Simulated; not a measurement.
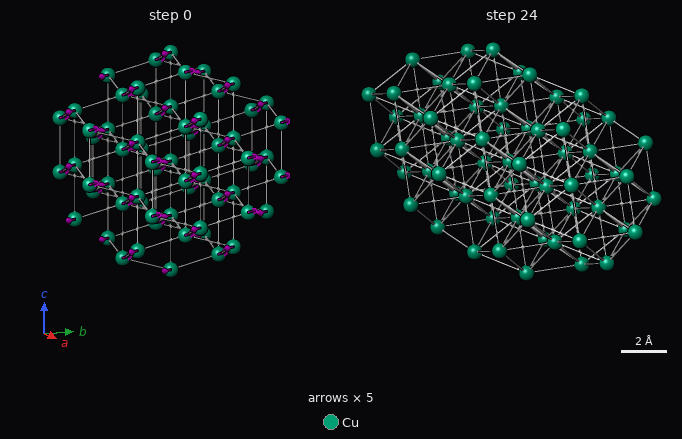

The structure of solid Cu (a generated structure, set up in I4_1/amd) before (left) and after (right) a relaxation, at one scale. The purple arrows give the displacements (the part carried along by the change of the cell is left out), magnified 5 times.

Style: ball-and-stick. Shown: the atoms within 5.8 Å of the atom that moves most (axes of the conventional cell (2 times the calculation's cell)), slightly off an axis. Lengths and directions refer to the drawn axes.

Phase: beta-Sn type.

Computed with DFT, r2SCAN, plane waves (500 eV) with PAW, scalar-relativistic. (plane-wave cutoff 500 eV; k-point mesh 14 × 14 × 10; occupations fermi dirac; smearing width 0.1 eV; no spin polarisation; cell and atoms relaxed; force threshold 0.01 eV/Å; at most 60 steps)

> Summarise the run.

After 21 accepted moves (24 points after the start) the energy has fallen by 352 meV per atom. The largest force component goes from 0.0012 to under 0.0001 eV/Å. The pressure goes from 2.07 to 0.00 GPa. The SCF was repeated 3 times at an unchanged geometry on a basis and grid sized afresh for the cell, which shifted the energy by 26.1 meV per atom at most. The largest moves relative to the cell, 0.18 Å, are those of Cu atoms. The drawn cell changes as follows: a = b 4.495 → 4.844 Å (+7.8 %), c 2.454 → 2.530 Å (+3.1 %), α 90.0° → 105.1°, β 90.0° → 105.1°, γ 90.0° → 53.8°; the volume changes by −7.6 %. Near-neighbour distances that change, for instance: Cu–Cu 3.407 → 2.531 Å, Cu–Cu 2.905 → 2.532 Å, Cu–Cu 2.330 → 2.529 Å, Cu–Cu 2.454 → 2.530 Å. New near contacts form: Cu–Cu (3.41 → 2.53 Å). Bond angles that change, for instance: Cu–Cu–Cu 94.0° → 146.3°, Cu–Cu–Cu 94.0° → 60.1°, Cu–Cu–Cu 94.0° → 109.5°. The space group (tolerance 0.01 Å) goes from I4_1/amd (No. 141) to P6_3/mmc (No. 194). Cost: 18 min on 1 thread of Intel(R) Xeon(R) Platinum 8259CL CPU @ 2.50GHz (Skylake/Cascade Lake), on a shared host, peak memory 0.83 GiB.
